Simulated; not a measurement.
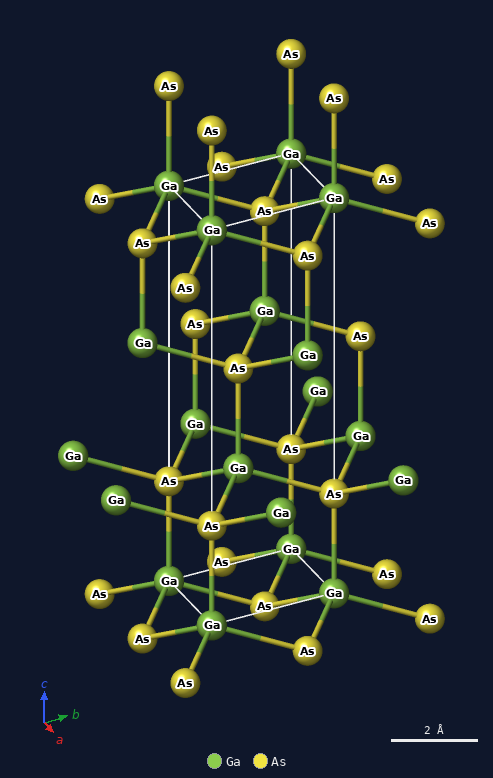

Figure: ball-and-stick view slightly off an axis. The edges of the conventional unit cell are marked. The bonded neighbours beyond the faces are included.

GaAs, space group R3m (No. 160), a = 4.007 Å, b = 4.007 Å, c = 9.592 Å, α = 90.00°, β = 90.00°, γ = 120.00°. Provenance: a structure type filled with these elements by a generator (whether the compound takes this form wasn't checked). The cell was then strained or its atoms displaced on purpose. It was the input of a calculation with the program.

This one geometry was computed with an electronic-structure code (DFT, plane waves, PAW) at three levels of theory: PBE, HSE06 and r2SCAN. It was relaxed with r2SCAN and then strained.

### Which level gives the highest pressure at this volume, and what does that say about its equilibrium volume?

Highest: PBE (4.6 GPa), which points to the largest equilibrium volume. Lowest, with the smallest volume: r2SCAN (1.8 GPa). Levels within 0.5 GPa of each other can't be told apart.

### How does the band gap change with the level of theory?

PBE: a gap of 0.52 eV, direct; r2SCAN: a gap of 1.01 eV, direct; HSE06: a gap of 1.42 eV, direct.

### Collect the results in a table.

| level | cutoff (eV) | k-mesh of the run's cell | gap (eV) | pressure (GPa) |
| --- | --- | --- | --- | --- |
| PBE | 420 | 8×8×8 | 0.52 | 4.6 |
| HSE06 | 420 | 6×6×6 | 1.42 | 2.5 |
| r2SCAN | 500 | 8×8×8 | 1.01 | 1.8 |

Gaps are taken on the k-mesh or band path of each run.

Wall times with 2 atoms in the input: PBE single point, 1.8 s; r2SCAN single point, 3.9 s; HSE06 single point, 46 s. They ran on 4 threads (processor not recorded). Each time covers all that its run computed. The program was a development build.
